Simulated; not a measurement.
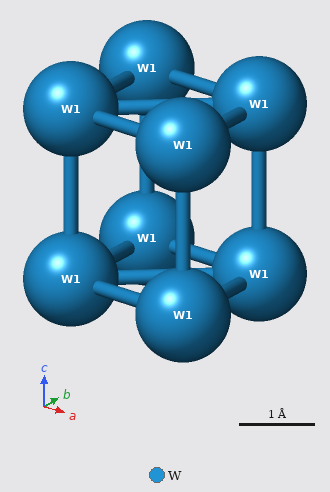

**Figure 1.** The structure as given in the input (ball-and-stick view of the cell of the calculation, seen slightly off an axis; atoms are numbered from 1 in the order of the input). Near neighbours in the crystal (not all of them lie inside the picture): W has 8 W at 2.35 to 2.54 Å.

# W: a changed input and its effect

System: W (P6/mmm, 1 atom in the cell).
Method of the first run: DFT, PBE, all-electron LAPW, scalar-relativistic, no spin polarisation.

Text and figures count atoms from 1; the logs count them from 0 in places.

### Input, the first run
```yaml
crystal:
  lattice:
    - [2.5416995841, 0.0, 0.0]
    - [-1.270849792, 2.2011764087, 0.0]
    - [0.0, 0.0, 2.3468064246]
  atoms:
    - { symbol: W, position: [0.0, 0.0, 0.0] }
kpoints:
  mp_grid: { grid: [18, 18, 16] }
scf:
  occupations: { method: fermi_dirac, width: 0.08 }
hamiltonian:
  xc: pbe
  pseudopotentials: { kind: all_electron, lapw: { basis_error: 0.001 } }
output:
  forces: true
  stress: true
  eigenvalues: true
  populations: true
```

Command:
```bash
dft run input.yaml --threads 1 --pin off --max-ram 2048MiB --backend cpu --events-out ev --progress --plain --runs-dir out
```

Hardware: 1 thread of Arm Neoverse V1, 24 GiB of memory available, shared host.

### Output, shortened to warnings, some set-up lines, iterations and results (the first run)
```
Basis set: ecut = 430.7105682176189 eV, 253 PW (Γ), exchange–correlation at level 2
Symmetry: 24 space group operations
k-points: 333 of 5184
Initial density: superposition of atomic densities (chi_scale 0.1, normalization cell)
[...]
SCF iter   1: F=—  HF=-439199.867703 eV  |F-HF|=—  |Δ(HF+E_count)|=         —  Δρ=3.90e-2  dr2=8.05e-2  ethr=1.75e-4  ⟨swp⟩=3.0  Hψ=59119  notcnv=0
SCF iter   2: F=—  HF=-439199.797956 eV  |F-HF|=—  |Δ(HF+E_count)|=   6.97e-2  Δρ=2.33e-2  dr2=3.11e-2  ethr=1.75e-4  ⟨swp⟩=2.0  Hψ=27585  notcnv=0
SCF iter   3: F=—  HF=-439199.788699 eV  |F-HF|=—  |Δ(HF+E_count)|=   9.26e-3  Δρ=1.07e-2  dr2=6.10e-3  ethr=6.77e-5  ⟨swp⟩=2.0  Hψ=27408  notcnv=0
SCF iter   4: F=—  HF=-439199.787439 eV  |F-HF|=—  |Δ(HF+E_count)|=         —  Δρ=1.80e-3  dr2=1.88e-4  ethr=4.08e-7  ⟨swp⟩=2.0  Hψ=46497  notcnv=0
SCF iter   5: F=—  HF=-439199.787492 eV  |F-HF|=—  |Δ(HF+E_count)|=   5.34e-5  Δρ=1.48e-4  dr2=2.00e-6  ethr=4.08e-7  ⟨swp⟩=2.0  Hψ=27406  notcnv=0
SCF iter   6: F=-439199.787494 eV  HF=-439199.787494 eV  |F-HF|=5.71e-8  |Δ(HF+E_count)|=   1.58e-6  Δρ=2.03e-5  dr2=5.39e-8  ethr=4.34e-9  ⟨swp⟩=3.0  Hψ=28444  notcnv=0
SCF 1 converged in 6 iterations: F = -439199.787494 eV  dr2 = 5.39e-8
SCF converged after 6 iterations
Free energy (F): -439199.787494 eV
Harris-Foulkes:  -439199.787494 eV  (|F-HF|=5.71e-8)
Internal energy: -439199.775948 eV  (E = F + TS)
E sigma→0 (E₀):  -439199.781721 eV
Entropy (-TS):   -0.011546 eV (-11.546 meV/atom)
Fermi energy:    35.622538 eV
--- Per-component energies (eV) ---
  E_band       = -5102.857652
  E_kinetic    = 491910.394327
  E_xc         = -8838.835466
  E_electrostatic = -922271.334809  (all electrons and nuclei)
  E_smearing   = -0.011546  (= −TS)
  E_closure    = 0.000000  (closes the sum)
  E_atoms      = -439190.788623  (free atoms, spherical and without spin; not in F)
  Σ components = -439199.787494   (vs F -439199.787494, Δ=0.00e0)
  Basis errors (estimates in eV, not in F): energy 3.5e-4 per atom: plane waves 3.1e-4 (1.7e-4 summed), levels above the bands 2.6e-99, relativity 4.2e-8, radial functions 3.9e-5, core shells 1.8e-10; eigenvalues (radial functions only) 1.5e-6; not estimated: angular momenta, meshes, grids; target …
--- Forces (eV/Å), atoms counted from 1 ---
  atom   1  W     -0.00000000    -0.00000000     0.00000000
  max |Σ_I F_I| component: 2.63e-31 eV/Å
--- Stress (GPa, compression-positive) ---
      118.904272      -0.000000      -0.000000
       -0.000000     118.904272       0.000000
       -0.000000       0.000000     118.585896
  P = ⅓ Tr σ = 118.7981 GPa (1187.981 kbar)
--- Löwdin populations: 1 site ---
  site symbol       q [e]
     0      W     73.9237
  spilling = 0.001031 (of n_electrons = 74.000000)
```

For the second run the input was changed thus:
```diff
-  pseudopotentials: { kind: all_electron, lapw: { basis_error: 0.001 } }
+  pseudopotentials: { kind: paw }
```

What does this change do to the results?

The total energies belong to different models, so their difference says nothing on which is more stable or more accurate. The pressure goes from 118.80 to 119.39 GPa. The number of SCF iterations is the same. On the same kind of shared host the second run took about 0.086 times as long.

### Output, shortened to warnings, some set-up lines, iterations and results (the second run)
```
Basis set: ecut = 420 eV, 253 PW (Γ), exchange–correlation on 36×36×32 points (8 copies of the dense FFT grid, shifted against one another)
Symmetry: 24 space group operations
k-points: 333 of 5184
Initial density: superposition of atomic densities (neutral atoms: chi_scale 0, normalization atom), corrected by the library's trained network
[...]
SCF iter   1: F=—  HF=-10382.388110 eV  |F-HF|=—  |Δ(HF+E_count)|=         —  Δρ=1.28e-2  dr2=1.25e-2  ethr=1.77e-3  ⟨swp⟩=5.0  Hψ=19692  notcnv=0
SCF iter   2: F=—  HF=-10382.385759 eV  |F-HF|=—  |Δ(HF+E_count)|=   2.35e-3  Δρ=7.74e-3  dr2=4.81e-3  ethr=8.94e-5  ⟨swp⟩=1.0  Hψ=6327  notcnv=0
SCF iter   3: F=—  HF=-10382.384452 eV  |F-HF|=—  |Δ(HF+E_count)|=   1.31e-3  Δρ=6.34e-4  dr2=3.20e-5  ethr=3.43e-5  ⟨swp⟩=2.1  Hψ=4680  notcnv=0
SCF iter   4: F=—  HF=-10382.384442 eV  |F-HF|=—  |Δ(HF+E_count)|=   1.01e-5  Δρ=1.67e-4  dr2=9.62e-7  ethr=2.28e-7  ⟨swp⟩=2.0  Hψ=5678  notcnv=0
SCF iter   5: F=—  HF=-10382.384442 eV  |F-HF|=—  |Δ(HF+E_count)|=   2.66e-7  Δρ=4.38e-5  dr2=1.32e-7  ethr=6.87e-9  ⟨swp⟩=1.0  Hψ=3681  notcnv=0
SCF iter   6: F=-10382.384442 eV  HF=-10382.384442 eV  |F-HF|=2.12e-9  |Δ(HF+E_count)|=   2.97e-8  Δρ=6.05e-6  dr2=3.44e-9  ethr=7.14e-10  ⟨swp⟩=5.4  Hψ=16481  notcnv=0
SCF 1 converged in 6 iterations: F = -10382.384442 eV  dr2 = 3.44e-9
SCF converged after 6 iterations
Free energy (F): -10382.384442 eV
Harris-Foulkes:  -10382.384442 eV  (|F-HF|=2.12e-9)
Internal energy: -10382.372943 eV  (E = F + TS)
E sigma→0 (E₀):  -10382.378692 eV
Entropy (-TS):   -0.011499 eV (-11.499 meV/atom)
Fermi energy:    27.747347 eV
--- Per-component energies (eV) ---
  E_band       = -10.563919
  E_kinetic    = 464.794800
  E_local      = -501.882843  (includes V_loc(G=0)·N_el)
  E_nonlocal   = 4.923521
  E_hartree    = 196.495294
  E_xc         = -270.888194
  E_vxc        = -244.105212  (∫ρ·V_xc dr)
  E_paw        = -8564.636950  (= ΣΔE_a)
  E_vpaw       = -127.283329  (= ΣTr[D̂ρ^β])
  E_aug_tail   = -0.000056  (compensation charges beyond the density's cutoff)
  E_ewald      = -1711.178514
  E_smearing   = -0.011499  (= −TS)
  E_closure    = 0.000000  (closes the sum)
  Σ components = -10382.384442   (vs F -10382.384442, Δ=0.00e0)
--- Forces (eV/Å), atoms counted from 1 ---
  atom   1  W      0.00000000     0.00000000     0.00000000
  max |Σ_I F_I| component: 4.11e-33 eV/Å
--- Stress (GPa, compression-positive) ---
      119.425858      -0.000000      -0.000000
       -0.000000     119.425858       0.000000
       -0.000000       0.000000     119.311978
  P = ⅓ Tr σ = 119.3879 GPa (1193.879 kbar)
--- Löwdin populations: 1 site ---
  site symbol       q [e]
     0      W     13.9195
  spilling = 0.005751 (of n_electrons = 14.000000)
```

### The two runs side by side

| quantity | the first run | the second run |
| --- | --- | --- |
| outcome | converged | converged |
| free energy per atom (eV) | −439199.7875 | −10382.3844 |
| energy per atom, smearing taken to zero (eV) | −439199.7817 | −10382.3787 |
| pressure (GPa) | 118.80 | 119.39 |
| largest force (eV/Å) | 0.000 | 0.000 |
| SCF iterations | 6 | 6 |
| irreducible k-points | 333 | 333 |
| plane waves at Γ | 253 | 253 |
| wall time (shared host) | 43 s | 3.8 s |

For both runs: Spin–orbit coupling is left out, which matters for W. The cell is under a pressure of 119 GPa at this level, so it is not at its equilibrium volume.
